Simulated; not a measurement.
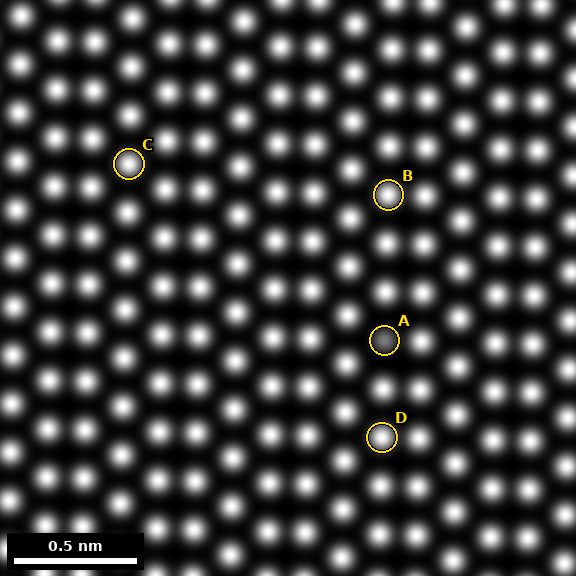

Dark-field STEM-like image of Hg (P6/mmm, No. 191) along [102]. The image is simulated as a sum over atoms of Z^1.7, blurred by a 0.82 Å probe (no channelling). The probe carries 15 % of its weight in a tail 2.5 times as wide.

The sample is 2 repeats (16.0 Å) thick. One point defect was put into the perfect crystal, without relaxing the atoms around it. Brightness is counted from the darkest point of the image. Host structure: the geometry given to an electronic-structure calculation, possibly off equilibrium; the starting structure was generated, so it need not be a known form of this composition.

> Which ringed column holds the defect, and does it scatter more or less than its equals?

A; it scatters less. The column holds 2 atoms (Hg) through the sample, and one Hg atom is missing, so its peak drops to about 50 % of that of its equals.

The calculation behind this (3 atoms in its input) needed 3.5 s of wall time on 2 threads of Arm Neoverse V2. The host was shared, and the program was a development build.
